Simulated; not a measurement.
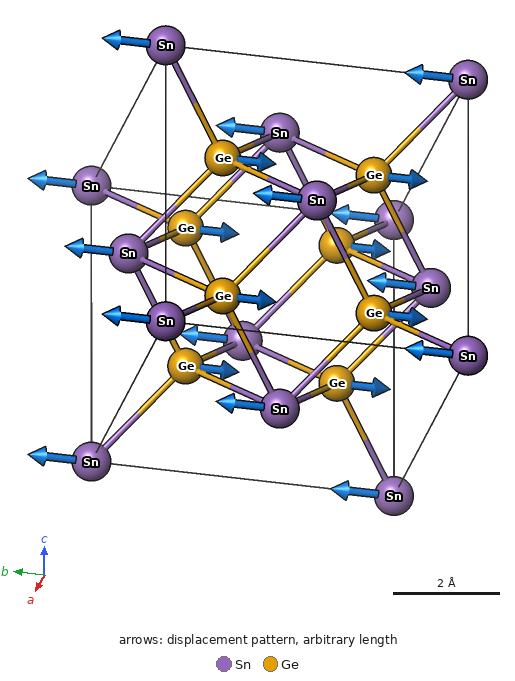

One vibrational mode of a crystal of SnGe₂ (a generated structure) relaxed at 40 GPa at the zone centre. The blue arrows are the displacements of the atoms (eigenvector over the root of the mass), of arbitrary overall length and sign. Style: ball-and-stick. Shown: the conventional cell (4 times the calculation's cell), from a free direction. Lengths and directions refer to the drawn axes.

Method: DFT LDA, scalar-relativistic, plane waves, PAW.

The input:
```yaml
crystal:
  lattice:
    - [0.0, 2.964847842, 2.964847842]
    - [2.964847842, 0.0, 2.964847842]
    - [2.964847842, 2.964847842, 0.0]
  atoms:
    - { symbol: Sn, position: [0.0, 0.0, 0.0] }
    - { symbol: Ge, position: [0.75, 0.75, 0.75] }
    - { symbol: Ge, position: [0.25, 0.25, 0.25] }
basis:
  ecutwfc: 420
kpoints:
  mp_grid: { grid: [12, 12, 12] }
hamiltonian:
  xc: lda
scf:
  occupations: { method: fermi_dirac, width: 0.15 }
output:
  eigenvalues: true
phonons:
  method: dfpt
  eigenvectors: true
```

The frequencies depend somewhat on the k-mesh and the smearing.

Q: What mode is this, and where does it lie in the spectrum?

A: This is the T₁u mode (triply degenerate; one member of the set is drawn) at 244 cm⁻¹, the highest optical level, infrared-active by symmetry. The Sn sublattice moves against the Ge sublattice, along b; the kinetic energy is shared as Sn 55 %, Ge 45 %. In this calculation the crystal has no gap, so free carriers would screen its infrared response.

Cost: the LDA phonon run behind this needed 58 s of wall time on one thread (processor not recorded). The program was a development build.
